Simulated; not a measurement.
System: Si, space group P6_3/mmc (No. 194).

Input of the run:
```
crystal:
  lattice:
    - [3.8249232246, 0.0, 0.0]
    - [-1.9124616123, 3.31248068, 0.0]
    - [0.0, 0.0, 6.3234950923]
  atoms:
    - { symbol: Si, position: [0.3333333333, 0.6666666667, 0.0004883873] }
    - { symbol: Si, position: [0.6666666667, 0.3333333333, 0.5004883873] }
    - { symbol: Si, position: [0.3333333333, 0.6666666667, 0.3745116127] }
    - { symbol: Si, position: [0.6666666667, 0.3333333333, 0.8745116127] }
kpoints:
  mp_grid: { grid: [6, 6, 4] }
hamiltonian:
  xc: pbesol
scf:
  occupations: { method: fixed }
phonons:
  method: dfpt
  dielectric: true
  qpoints: [[0, 0, 0]]
  rigid_motions: translations
```

Run as:
```bash
dft run input.yaml --threads 2 --pin off --max-ram 2211MiB --backend cpu --events-out ev --progress --plain --runs-dir out
```

Method: perturbation theory at the zone centre of a relaxed insulator, optical modes (intensities summed over a level), dielectric tensors and Born charges, a negative frequency is imaginary, spin-unpolarised plane waves. Level: PBEsol.

periodic directions 3; potentials PAW; wave cutoff 420 eV; k mesh 6×6×4.

Predict the zone-centre optical phonon frequencies (the three acoustic modes are left out).

No frequency is imaginary, so the structure is stable to these displacements (zone-boundary modes weren't tested here). The highest mode lies at 504.7 cm⁻¹. The optical modes lie at 90.6 (×2), 369.1, 410.4, 490.2 (×2), 503.3, 504.7 (×2) cm⁻¹.

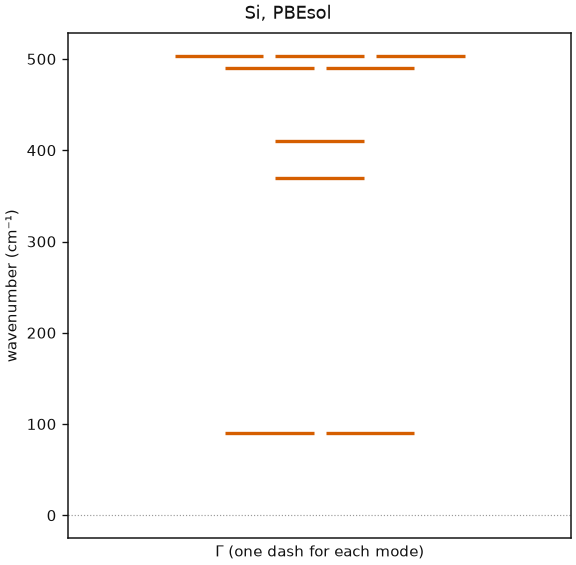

Caveats: response not fully shown to be converged on the k mesh.

Time and hardware: the PBEsol phonon run behind this took 18 s of wall time on 2 threads of AMD EPYC 9R45 (Zen 5), with a peak memory of 1 GiB. The host was shared, and the program was a development build.
